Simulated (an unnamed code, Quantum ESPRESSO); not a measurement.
# Ballistic transmission: 2 layers of Li in Mo(110), on the host's sites, part 2 of 5

Aim: the zero-bias transmission with pwcond for this junction: 2 layers of Li in Mo(110), on the host's sites.

Quantum ESPRESSO 7.5; plane-wave DFT, PBEsol, GBRV ultrasoft pseudopotentials; cross-check by the unnamed code with PAW datasets.

So far. Step 2 (Self-consistent run): The run needed 31 iterations to bring the estimated error under 1e-07 Ry; the largest force on any atom, held or free, is 0.27 eV/Å.

### 3. The open system

Level of this step: transmission by pwcond, lead and junction from one cell; plane-wave DFT, PBEsol, GBRV ultrasoft pseudopotentials (Quantum ESPRESSO).

prefixt takes both regions from one run: the lead from 0 to bdl, the scattering region from bdl to bds (units of alat). ikind = 1 puts the same lead on both sides. The program's T_tot counts both spins in a run without spin; the tables below give T per spin.

The input, cond.in:

```
&inputcond
  outdir = './out'
  prefixt = 'scf'
  tran_file = 'cond.dat'
  bdl = 1.4142135633
  bds = 13.1381463671
  ikind = 1
  ewind = 4.0
  epsproj = 1e-05
  nz1 = 7
  energy0 = 0.4
  denergy = -0.4
/
21
  0.00000000 0.00000000 0.01562500
  0.00000000 0.12500000 0.03125000
  0.00000000 0.25000000 0.03125000
  0.00000000 0.37500000 0.03125000
  0.00000000 0.50000000 0.01562500
  0.12500000 0.00000000 0.06250000
  0.12500000 0.25000000 0.06250000
  0.12500000 0.37500000 0.06250000
  0.12500000 0.50000000 0.06250000
  0.25000000 0.00000000 0.06250000
  0.25000000 0.12500000 0.03125000
  0.25000000 0.37500000 0.06250000
  0.25000000 0.50000000 0.06250000
  0.25000000 0.62500000 0.03125000
  0.37500000 0.00000000 0.06250000
  0.37500000 0.12500000 0.06250000
  0.37500000 0.50000000 0.06250000
  0.37500000 0.62500000 0.06250000
  0.50000000 0.00000000 0.03125000
  0.50000000 0.12500000 0.06250000
  0.50000000 0.25000000 0.03125000
3
```

On the command line:

```sh
$ OMP_NUM_THREADS=1 mpirun -n 4 pwcond.x -in cond.in > cond.out
```

The log of the run:

```text
[banner, memory and clock lines left out]
Program PWCOND v.7.5 starts

          URL

     ./out/scf.save/

     IMPORTANT: XC functional enforced from input :
     Exchange-correlation= PBESOL
                           (   1   4  10   8   0   0   0)
     Any further DFT definition will be discarded
     Please, verify this is what you really want

     Check: negative core charge=   -0.000002

     negative rho (up, down):  6.276E-04 0.000E+00
     Reading collected, re-writing distributed wavefunctions

===== INPUT FILE containing all the regions =====

     GEOMETRY:

     lattice parameter (alat)  =       5.9715  a.u.
     the volume                =    1978.2307 (a.u.)^3
     the cross section         =      25.2149 (a.u.)^2
     l of the unit cell        =      13.1381 (alat)
     number of atoms/cell      =           18
     number of atomic types    =            2

     crystal axes: (cart. coord. in units of alat)
               a(1) = (  1.0000  0.0000  0.0000 )
               a(2) = (  0.5000  0.7071  0.0000 )
               a(3) = (  0.0000  0.0000 13.1381 )

   Cartesian axes

     site n.     atom                  positions (alat units)
          1        Mo     tau(  1)=(  0.0000  0.0000 13.1381  )
          2        Mo     tau(  2)=(  0.5000  0.0000  0.7071  )
          3        Mo     tau(  3)=(  0.0000  0.0000  1.4142  )
          4        Mo     tau(  4)=(  0.5000  0.0000  2.1213  )
          5        Mo     tau(  5)=(  0.0000  0.0000  2.8284  )
          6        Mo     tau(  6)=(  0.5000  0.0000  3.5355  )
          7        Mo     tau(  7)=(  0.0000  0.0000  4.2426  )
          8        Mo     tau(  8)=(  0.5000  0.0000  4.9497  )
          9        Li     tau(  9)=(  0.0000  0.0000  5.7594  )
         10        Li     tau( 10)=(  0.5000  0.0000  6.6716  )
         11        Mo     tau( 11)=(  0.0000  0.0000  7.4813  )
         12        Mo     tau( 12)=(  0.5000  0.0000  8.1884  )
         13        Mo     tau( 13)=(  0.0000  0.0000  8.8955  )
         14        Mo     tau( 14)=(  0.5000  0.0000  9.6026  )
         15        Mo     tau( 15)=(  0.0000  0.0000 10.3097  )
         16        Mo     tau( 16)=(  0.5000  0.0000 11.0168  )
         17        Mo     tau( 17)=(  0.0000  0.0000 11.7239  )
         18        Mo     tau( 18)=(  0.5000  0.0000 12.4310  )

     nr1s                      =           25
     nr2s                      =           24
     nr3s                      =          320
     nr1sx                     =           25
     nr2sx                     =           24
     nr3sx                     =          320
     nr1                       =           27
     nr2                       =           24
     nr3                       =          360
     nr1x                      =           27
     nr2x                      =           24
     nr3x                      =          360

 _______________________________
  Radii of nonlocal spheres:

     type       ibeta     ang. mom.          radius (alat units)
       Mo         1         0                    0.3744
       Mo         2         0                    0.3744
       Mo         3         1                    0.3744
       Mo         4         1                    0.3744
       Mo         5         2                    0.3744
       Mo         6         2                    0.3744
       Li         1         0                    0.3376
       Li         2         0                    0.3376
       Li         3         0                    0.3376
       Li         4         1                    0.3376
       Li         5         1                    0.3376
----- General information -----

--- T calc. with identical leads (ikind=1) ---

     nrx                       =           25
     nry                       =           24
     nz1                       =            7

     energy0               =         4.0E-01
     denergy               =        -4.0E-01
     nenergy               =          3
     ecut2d                =         4.0E+01
     ewind                 =         4.0E+00
     epsproj               =         1.0E-05

     number of k_|| points=   21
                       cryst. coord.
        k(    1) = (   0.0000000   0.0000000), wk =   0.0156250
        k(    2) = (   0.0000000   0.1250000), wk =   0.0312500
        k(    3) = (   0.0000000   0.2500000), wk =   0.0312500
        k(    4) = (   0.0000000   0.3750000), wk =   0.0312500
        k(    5) = (   0.0000000   0.5000000), wk =   0.0156250
        k(    6) = (   0.1250000   0.0000000), wk =   0.0625000
        k(    7) = (   0.1250000   0.2500000), wk =   0.0625000
        k(    8) = (   0.1250000   0.3750000), wk =   0.0625000
        k(    9) = (   0.1250000   0.5000000), wk =   0.0625000
        k(   10) = (   0.2500000   0.0000000), wk =   0.0625000
        k(   11) = (   0.2500000   0.1250000), wk =   0.0312500
        k(   12) = (   0.2500000   0.3750000), wk =   0.0625000
        k(   13) = (   0.2500000   0.5000000), wk =   0.0625000
        k(   14) = (   0.2500000   0.6250000), wk =   0.0312500
        k(   15) = (   0.3750000   0.0000000), wk =   0.0625000
        k(   16) = (   0.3750000   0.1250000), wk =   0.0625000
        k(   17) = (   0.3750000   0.5000000), wk =   0.0625000
        k(   18) = (   0.3750000   0.6250000), wk =   0.0625000
        k(   19) = (   0.5000000   0.0000000), wk =   0.0312500
        k(   20) = (   0.5000000   0.1250000), wk =   0.0625000
        k(   21) = (   0.5000000   0.2500000), wk =   0.0312500
----- Information about left/right lead -----

     nocros                   =           18
     noins                    =           18
     norb                     =           54
     norbf                    =          288
     nrz                      =           34

      iorb      type   ibeta   ang. mom.   m       position (alat)
        1        1       1        0        1   taunew(   1)=(  0.0000  0.0000  0.0000)
        2        1       2        0        1   taunew(   2)=(  0.0000  0.0000  0.0000)
        3        1       3        1        1   taunew(   3)=(  0.0000  0.0000  0.0000)
        4        1       3        1        2   taunew(   4)=(  0.0000  0.0000  0.0000)
        5        1       3        1        3   taunew(   5)=(  0.0000  0.0000  0.0000)
        6        1       4        1        1   taunew(   6)=(  0.0000  0.0000  0.0000)
        7        1       4        1        2   taunew(   7)=(  0.0000  0.0000  0.0000)
        8        1       4        1        3   taunew(   8)=(  0.0000  0.0000  0.0000)
        9        1       5        2        1   taunew(   9)=(  0.0000  0.0000  0.0000)
       10        1       5        2        2   taunew(  10)=(  0.0000  0.0000  0.0000)
[...]
249        1       6        2        2   taunew( 249)=(  0.0000  0.0000 10.3097)
      250        1       6        2        3   taunew( 250)=(  0.0000  0.0000 10.3097)
      251        1       6        2        4   taunew( 251)=(  0.0000  0.0000 10.3097)
      252        1       6        2        5   taunew( 252)=(  0.0000  0.0000 10.3097)
      253        1       1        0        1   taunew( 253)=(  0.5000  0.0000 11.0168)
      254        1       2        0        1   taunew( 254)=(  0.5000  0.0000 11.0168)
      255        1       3        1        1   taunew( 255)=(  0.5000  0.0000 11.0168)
      256        1       3        1        2   taunew( 256)=(  0.5000  0.0000 11.0168)
      257        1       3        1        3   taunew( 257)=(  0.5000  0.0000 11.0168)
      258        1       4        1        1   taunew( 258)=(  0.5000  0.0000 11.0168)
      259        1       4        1        2   taunew( 259)=(  0.5000  0.0000 11.0168)
      260        1       4        1        3   taunew( 260)=(  0.5000  0.0000 11.0168)
      261        1       5        2        1   taunew( 261)=(  0.5000  0.0000 11.0168)
      262        1       5        2        2   taunew( 262)=(  0.5000  0.0000 11.0168)
      263        1       5        2        3   taunew( 263)=(  0.5000  0.0000 11.0168)
      264        1       5        2        4   taunew( 264)=(  0.5000  0.0000 11.0168)
      265        1       5        2        5   taunew( 265)=(  0.5000  0.0000 11.0168)
      266        1       6        2        1   taunew( 266)=(  0.5000  0.0000 11.0168)
      267        1       6        2        2   taunew( 267)=(  0.5000  0.0000 11.0168)
      268        1       6        2        3   taunew( 268)=(  0.5000  0.0000 11.0168)
      269        1       6        2        4   taunew( 269)=(  0.5000  0.0000 11.0168)
      270        1       6        2        5   taunew( 270)=(  0.5000  0.0000 11.0168)
      271        1       1        0        1   taunew( 271)=(  0.0000  0.0000 11.7239)
      272        1       2        0        1   taunew( 272)=(  0.0000  0.0000 11.7239)
      273        1       3        1        1   taunew( 273)=(  0.0000  0.0000 11.7239)
      274        1       3        1        2   taunew( 274)=(  0.0000  0.0000 11.7239)
      275        1       3        1        3   taunew( 275)=(  0.0000  0.0000 11.7239)
      276        1       4        1        1   taunew( 276)=(  0.0000  0.0000 11.7239)
      277        1       4        1        2   taunew( 277)=(  0.0000  0.0000 11.7239)
      278        1       4        1        3   taunew( 278)=(  0.0000  0.0000 11.7239)
      279        1       5        2        1   taunew( 279)=(  0.0000  0.0000 11.7239)
      280        1       5        2        2   taunew( 280)=(  0.0000  0.0000 11.7239)
      281        1       5        2        3   taunew( 281)=(  0.0000  0.0000 11.7239)
      282        1       5        2        4   taunew( 282)=(  0.0000  0.0000 11.7239)
      283        1       5        2        5   taunew( 283)=(  0.0000  0.0000 11.7239)
      284        1       6        2        1   taunew( 284)=(  0.0000  0.0000 11.7239)
      285        1       6        2        2   taunew( 285)=(  0.0000  0.0000 11.7239)
      286        1       6        2        3   taunew( 286)=(  0.0000  0.0000 11.7239)
      287        1       6        2        4   taunew( 287)=(  0.0000  0.0000 11.7239)
      288        1       6        2        5   taunew( 288)=(  0.0000  0.0000 11.7239)
 ngper, shell number =           83          21
 ngper, n2d =           83          68
---  E-Ef =    0.4000000  k =    0.0000000   0.0000000
---  ie =          1  ik =          1
 Nchannels of the left tip =            2
 Right moving states:
   k1(2pi/a)   k2(2pi/a)   E-Ef (eV)
  -0.2026312   0.0000171   0.4000000
   0.4172443   0.0000060   0.4000000
 Left moving states:
   k1(2pi/a)   k2(2pi/a)   E-Ef (eV)
   0.2026313   0.0000171   0.4000000
  -0.4172443   0.0000060   0.4000000

 to transmit
 Band j to band i transmissions and reflections:
    j         i     |T_ij|^2    |R_ij|^2

    1 -->     1     0.15629     0.84371
    1 -->     2     0.00000     0.00000
   Total T_j, R_j =    0.15629  0.84371

    2 -->     1     0.00000     0.00000
    2 -->     2     0.00000     1.00000
   Total T_j, R_j =    0.00000  1.00000

E-Ef(ev), T(x2 spins) =    0.4000000   0.3125746
---  E-Ef =    0.0000000  k =    0.0000000   0.0000000
---  ie =          2  ik =          1
 Nchannels of the left tip =            2
 Right moving states:
   k1(2pi/a)   k2(2pi/a)   E-Ef (eV)
  -0.2490159   0.0000185   0.0000000
   0.3627995   0.0000061   0.0000000
 Left moving states:
   k1(2pi/a)   k2(2pi/a)   E-Ef (eV)
   0.2490159   0.0000185   0.0000000
  -0.3627995   0.0000061   0.0000000

 to transmit
 Band j to band i transmissions and reflections:
    j         i     |T_ij|^2    |R_ij|^2

    1 -->     1     0.20802     0.79198
    1 -->     2     0.00000     0.00000
   Total T_j, R_j =    0.20802  0.79198

    2 -->     1     0.00000     0.00000
    2 -->     2     0.00000     1.00000
   Total T_j, R_j =    0.00000  1.00000

E-Ef(ev), T(x2 spins) =    0.0000000   0.4160368
---  E-Ef =   -0.4000000  k =    0.0000000   0.0000000
---  ie =          3  ik =          1
 Nchannels of the left tip =            2
 Right moving states:
   k1(2pi/a)   k2(2pi/a)   E-Ef (eV)
  -0.2957344   0.0000201  -0.4000000
   0.3004830   0.0000061  -0.4000000
 Left moving states:
   k1(2pi/a)   k2(2pi/a)   E-Ef (eV)
   0.2957344   0.0000201  -0.4000000
  -0.3004830   0.0000061  -0.4000000

 to transmit
 Band j to band i transmissions and reflections:
    j         i     |T_ij|^2    |R_ij|^2

    1 -->     1     0.26178     0.73822
    1 -->     2     0.00000     0.00000
   Total T_j, R_j =    0.26178  0.73822

    2 -->     1     0.00000     0.00000
    2 -->     2     0.00000     1.00000
   Total T_j, R_j =    0.00000  1.00000

E-Ef(ev), T(x2 spins) =   -0.4000000   0.5235682
 ngper, shell number =           81          44
 ngper, n2d =           81          70
[... further energies and points left out ...]
---  E-Ef =    0.4000000  k =    0.5000000   0.2500000
---  ie =          1  ik =         21
 Nchannels of the left tip =            1
 Right moving states:
   k1(2pi/a)   k2(2pi/a)   E-Ef (eV)
   0.3103783  -0.0000095   0.4000000
 Left moving states:
   k1(2pi/a)   k2(2pi/a)   E-Ef (eV)
  -0.3103783  -0.0000095   0.4000000

 to transmit
 Band j to band i transmissions and reflections:
    j         i     |T_ij|^2    |R_ij|^2

    1 -->     1     0.00001     0.99999
   Total T_j, R_j =    0.00001  0.99999

E-Ef(ev), T(x2 spins) =    0.4000000   0.0000194
---  E-Ef =    0.0000000  k =    0.5000000   0.2500000
---  ie =          2  ik =         21
 Nchannels of the left tip =            1
 Right moving states:
   k1(2pi/a)   k2(2pi/a)   E-Ef (eV)
   0.2247772  -0.0000100   0.0000000
 Left moving states:
   k1(2pi/a)   k2(2pi/a)   E-Ef (eV)
  -0.2247772  -0.0000100   0.0000000

 to transmit
 Band j to band i transmissions and reflections:
    j         i     |T_ij|^2    |R_ij|^2

    1 -->     1     0.00001     0.99999
   Total T_j, R_j =    0.00001  0.99999

E-Ef(ev), T(x2 spins) =    0.0000000   0.0000131
---  E-Ef =   -0.4000000  k =    0.5000000   0.2500000
---  ie =          3  ik =         21
 Nchannels of the left tip =            1
 Right moving states:
   k1(2pi/a)   k2(2pi/a)   E-Ef (eV)
   0.1147911  -0.0000108  -0.4000000
 Left moving states:
   k1(2pi/a)   k2(2pi/a)   E-Ef (eV)
  -0.1147912  -0.0000108  -0.4000000

 to transmit
 Band j to band i transmissions and reflections:
    j         i     |T_ij|^2    |R_ij|^2

    1 -->     1     0.00000     1.00000
   Total T_j, R_j =    0.00000  1.00000

E-Ef(ev), T(x2 spins) =   -0.4000000   0.0000072
   T_tot     0.40000      0.18953E+00
   T_tot     0.00000      0.45708E+00
   T_tot    -0.40000      0.33086E+00

Note: The following floating-point exceptions are signalling: IEEE_UNDERFLOW_FLAG
Note: The following floating-point exceptions are signalling: IEEE_UNDERFLOW_FLAG
Note: The following floating-point exceptions are signalling: IEEE_UNDERFLOW_FLAG
Note: The following floating-point exceptions are signalling: IEEE_UNDERFLOW_FLAG
```

Read from the output:

| Item | Value |
| --- | --- |
| lead channels at the Fermi level, one spin | 0.9688 |
| transmission at the Fermi level, one spin | 0.2285 |
| conductance | 0.2285 G₀ |

Per spin; mean over the k mesh across the current. Table of open channels, zone mean by energy, zero at the Fermi level:

```
energy (eV)  open channels, zone mean
     -0.400                      1.12
      0.000                     0.969
      0.400                      1.25
```

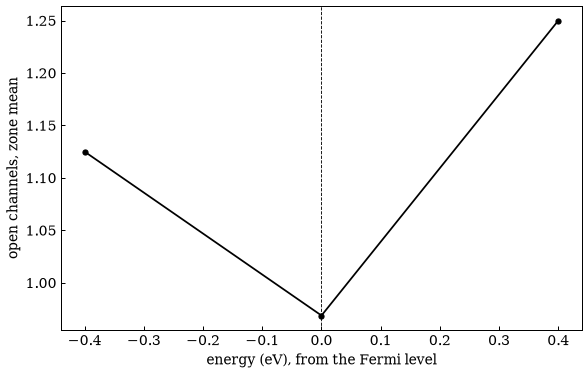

Open channels, zone mean against energy.

Per spin; mean over the k mesh across the current. Transmission, zone mean against energy, zero at the Fermi level:

```
energy (eV)  transmission, zone mean
     -0.400                    0.165
      0.000                    0.229
      0.400                   0.0948
```

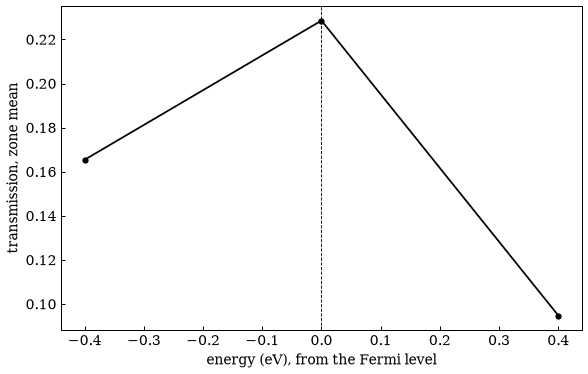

Transmission, zone mean against energy.

At 0.000 eV; k in fractions of b1, b2. Transmission by k point:

```
   k1     k2   weight         t  channels
    0      0  0.01562     0.208         2
    0  0.125  0.03125    0.1026         3
    0   0.25  0.03125    0.5271         2
    0  0.375  0.03125   1.50e-7         1
    0    0.5  0.01562  0.004535         2
0.125      0   0.0625    0.2027         2
0.125   0.25   0.0625    0.8961         2
0.125  0.375   0.0625         0         0
0.125    0.5   0.0625     0.023         2
 0.25      0   0.0625         0         0
 0.25  0.125  0.03125    0.3357         1
 0.25  0.375   0.0625         0         0
 0.25    0.5   0.0625         0         0
 0.25  0.625  0.03125   8.13e-5         1
0.375      0   0.0625    0.9976         2
0.375  0.125   0.0625         1         1
0.375    0.5   0.0625         0         0
0.375  0.625   0.0625         0         0
  0.5      0  0.03125   0.00251         2
  0.5  0.125   0.0625         0         0
  0.5   0.25  0.03125   6.55e-6         1
```

The run is unpolarised; a magnetic state was not tried, may lie lower and would change T.

At no point does T exceed the number of channels.

[end of part 2 of 5]

[Logs are printed without paths, hosts, clocks, repeated set-up lines and the standing remarks that a program may print on its own settings, such as how far it seeks lower states.]

[Hosts, paths, dates, database ids (printed as entryN), source tags and the programs' standing remarks are cut or masked in the printed files.]

[Maps of the electrostatic potential energy from the unnamed code leave out the sawtooth potential of an applied field or a dipole correction, so their vacuum need not be flat; planar profiles and work functions include it.]
